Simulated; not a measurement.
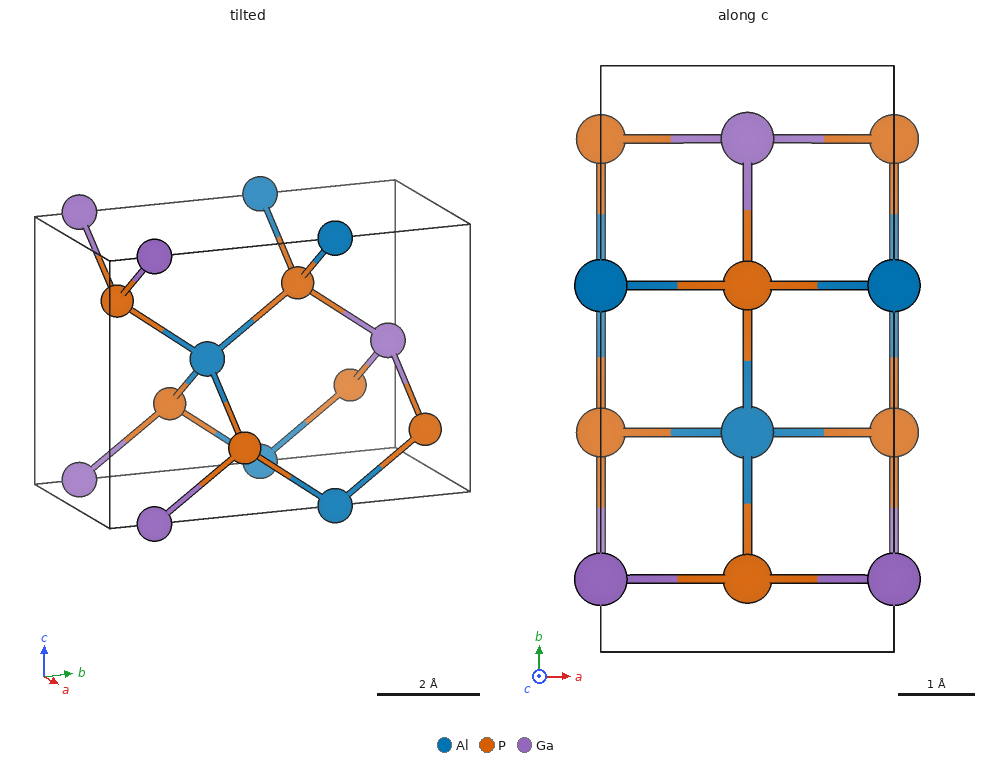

The figure gives a ball-and-stick picture of the atoms, viewed slightly off an axis and along the c axis. Atoms at the boundary of the conventional unit cell (the box) are drawn once for each face, edge or corner they touch.

AlGaP$_{2}$, space group Pmn2_1 (No. 31), a = 3.867 Å, b = 7.730 Å, c = 5.463 Å, α = 90.00°, β = 90.00°, γ = 90.00°. Starting structure: a structure type filled with these elements by a generator (whether the compound takes this form wasn't checked). Earlier steps of the study, as a rule a relaxation of our own, may have changed the cell and positions, so they can lie some per cent off the listed ones. The program was used for an electronic-structure calculation on it.

This one geometry was computed with an electronic-structure code (DFT, plane waves, PAW) at five levels of theory: r2SCAN, PBE, HSE06, PBE with spin-orbit coupling and PBE0. It was relaxed beforehand with r2SCAN.

Question: Which level gives the highest pressure at this volume, and what does that say about its equilibrium volume?

Answer: Highest: PBE (1.9 GPa) and PBE with spin-orbit coupling (1.9 GPa), which points to the largest equilibrium volume. Lowest, with the smallest volume: r2SCAN (0.0 GPa), HSE06 (0.4 GPa) and PBE0 (0.2 GPa). Levels within 0.5 GPa of each other can't be told apart.

Question: How does the band gap change with the level of theory?

Answer: PBE with spin-orbit coupling: a gap of 1.58 eV, direct; PBE: a gap of 1.60 eV, direct; r2SCAN: a gap of 1.89 eV, direct; HSE06: a gap of 2.27 eV, direct; PBE0: a gap of 2.94 eV, indirect, though the smallest direct gap is only 1 meV larger.

Question: Collect the results in a table.

Answer:
| level | cutoff (eV) | k-mesh of the run's cell | gap (eV) | pressure (GPa) |
| --- | --- | --- | --- | --- |
| r2SCAN | 500 | 6×4×6 | 1.89 | 0.0 |
| PBE | 420 | 6×4×6 | 1.60 | 1.9 |
| HSE06 | 420 | 4×2×4 | 2.27 | 0.4 |
| PBE with spin-orbit coupling | 420 | 6×4×6 | 1.58 | 1.9 |
| PBE0 | 420 | 4×2×4 | 2.94 | 0.2 |

Gaps are taken on the k-mesh, the band path or extra points of each run.

Cost: 5 timed runs behind this (inputs of 8 atoms) needed 13 to 73 s of wall time each (median 45 s), on 4 threads of Arm Neoverse V2. Of these: PBE band structure, 13 s; r2SCAN single point, 14 s; HSE06 single point, 72 s; PBE0 single point, 73 s. Launch command: `dft run input.yaml --threads 4 --pin off --max-ram 6451MiB --backend cpu --events-out ev --progress --plain --runs-dir out`. This isn't a like-for-like benchmark. The hosts were shared with other jobs. The program was a development build.
